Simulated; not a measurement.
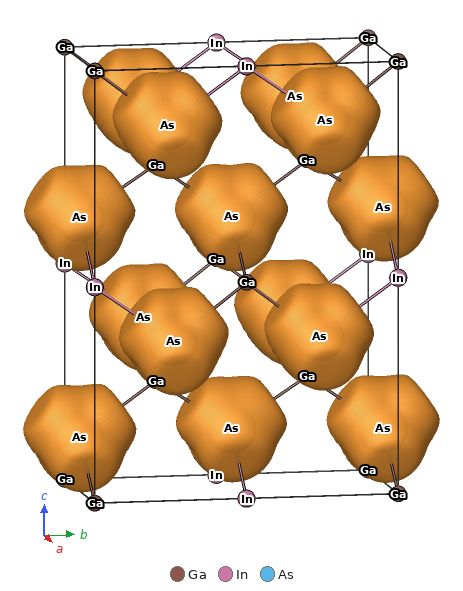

*InGa$_{3}$As$_{4}$. Isosurface of the electron localisation function at 0.55 (orange), seen slightly off an axis. Core shells and regions of very low density are left out. Sticks mark near contacts.*

Space group Amm2; started from the ordered alloy on zincblende lattice prototype, which need not be the ambient phase; computed pressure about 3 GPa in this cell.

Theory: DFT, PBE, plane waves, PAW.

In a PAW calculation such maps are meaningful between the atoms, not at the nuclei.

Question: Identify the bonds, lone pairs and shells in this picture.

Answer: At this value the surface marks out eight regions on As in which the atom's valence shell and bonds are merged, counted in one cell of 16 atoms. Regions shared between cells count once. Profiles from the grid: Ga–As (2.44 Å): the ELF peaks at about 0.75 between the atoms; localised, covalent bonding. In–As (2.58 Å): the ELF peaks at about 0.75 between the atoms.

Time and hardware: the PBE band structure behind this (8 atoms in its input) took 67 s on 4 threads of Intel Xeon at 2.5 GHz (Skylake/Cascade Lake), with a peak memory of 1.2 GiB. The host was shared, so the time is rough. The program was a development build.
